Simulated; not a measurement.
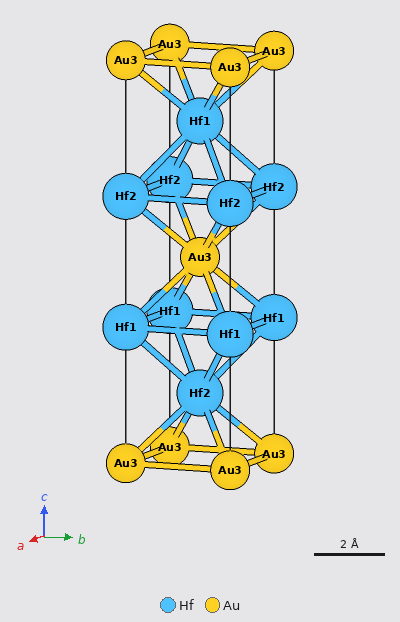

*The input geometry (ball-and-stick view of the cell 2 times as large as that of the calculation, set on its symmetry axes, seen slightly off an axis; atoms are numbered from 1 in the order of the input).*

Near neighbours in the crystal (not all of them lie inside the picture): Hf has 4 Au at 2.98 Å and 8 Hf at 3.08 to 3.25 Å; Au has 4 Au at 3.25 Å and 8 Hf at 2.98 Å.

# Hf2Au: geometry relaxation

Hf2Au (I4/mmm, 3 atoms in the cell), set up with DFT, PBE, all-electron LAPW, non-relativistic.

It belongs to a series of runs on one base structure; here: no relativity, cell and atoms relaxed.

**Input**
```yaml
crystal:
  lattice:
    - [-1.6254406707, 1.6254406707, 5.8625533239]
    - [1.6254406707, -1.6254406707, 5.8625533239]
    - [1.6254406707, 1.6254406707, -5.8625533239]
  atoms:
    - { symbol: Hf, position: [0.3376052107, 0.3376052107, 0.0] }
    - { symbol: Hf, position: [0.6623947893, 0.6623947893, 0.0] }
    - { symbol: Au, position: [0.0, 0.0, 0.0] }
kpoints:
  mp_grid: { grid: [16, 16, 16] }
scf:
  occupations: { method: fermi_dirac, width: 0.05 }
hamiltonian:
  xc: pbe
  pseudopotentials:
    kind: all_electron
    lapw: { basis_error: 0.0005 }
    relativity: none
output:
  forces: true
  stress: true
  eigenvalues: true
relax:
  f_tol: 0.005
  max_steps: 20
  cell: {}
```

Launch command:
```bash
dft run input.yaml --threads 1 --pin off --max-ram 3072MiB --backend cpu --events-out ev --progress --plain --runs-dir out
```

**Output**
```
The last accepted step is kept in [file] (removed where the run ends without a failure and the disk answers)
LAPW: plane waves up to 8.421 Å⁻¹, error target 5.0e-4 eV per atom; Hf in spheres of 1.461 Å, 42 of its electrons in bands, Dirac shells []; Au in spheres of 1.434 Å, 43 of its electrons in bands, Dirac shells [] (how accurate: hamiltonian.pseudopotentials.lapw.basis_error, Limitations)
Engine: dft, aarch64-unknown-linux-gnu
Pseudopotentials: kind: all_electron
Pseudopotential: Hf, LAPW, valence charge 42, lapw/all_electron/none/Hf, Schrödinger's equation, point nucleus
Pseudopotential: Au, LAPW, valence charge 43, lapw/all_electron/none/Au, Schrödinger's equation, point nucleus
Functional definition: PBE
  parameter kappa = 0.804
  parameter beta = 0.06672455060314922
  exchange = pbe_x(kappa = kappa, mu = beta*pi^2/3)
  correlation = pbe_c(beta = beta)
Error: memory limit exceeded: the `scf loop` phase needs 3.08 GiB against the run's memory maximum of 3.00 GiB; largest carriers: full-potential states 1.17 GiB, full-potential basis 1.00 GiB, wavefunctions 0.51 GiB, unmodelled-tail allowance 0.28 GiB, density mixer 0.04 GiB; a smaller basis.ecutwfc or, where none is typed, a larger hamiltonian.pseudopotentials.lapw.basis_error lowers the `full-potential` rows, and so do fewer k-points and bands; wavefunction blocks cannot be spilled: the run varies the cell
with nothing else changed it takes a maximum of at least 3.09 GiB, with nothing to spare, and 3.39 GiB leaves up to a tenth: --max-ram 3.39GiB where that set the maximum, else more of the term that did, and with no share typed, where 3.39 GiB is over 0.88 of the host's memory or its container's limit, a share of 0.88 or more that holds the maximum too (--max-ram-frac F), where one does; The budget is ten elevenths of this run's memory maximum, which was set by `override`, `--max-ram`. Only more of that lifts it, as far as the next of its terms, where there is one: `probe`, the memory found free on the host or within its container's limit (plus what this process already holds); `hard-limit-fraction`, `--max-ram-frac`'s share of the host's memory or its container's limit, at most the whole. Or run on fewer --threads (every phase holds memory for each worker), or reduce the deck (k-points, bands, cutoff, basis.xc_grid; a resume cannot: its deck is fixed); --dry-run prints the memory plan (there is none under scf.eigensolver.kind: dense, nor of a phonons: deck that is refused for the q-mesh of its integrals; under relax.cell it leaves out what runs after the relaxation; the manual's page Python interface lists what else it leaves out, under The engine at run.memory_plan())
```

**What the run reported**

```csv
quantity,value
outcome,refused by the program
space group (tolerance 0.01 Å),I4/mmm (139)
hardware,"1 thread of Arm Neoverse V1, 24 GiB of memory available, shared host"
```

**Diagnosis**

The program refused the input: “memory limit exceeded: the `scf loop` phase needs 3.08 GiB against the run's memory maximum of 3.00 GiB; largest carriers: full-potential states 1.17 GiB, full-potential basis 1.00 GiB, wavefunctions 0.51 GiB, unmodelled-tail allowance 0.28 GiB, density mixer 0.04 GiB …”

Time and hardware: the run behind this (3 atoms in its input) lasted 1.4 s of wall time on one thread of Arm Neoverse V1. The machine was shared, so the time is rough. The program was a development build.
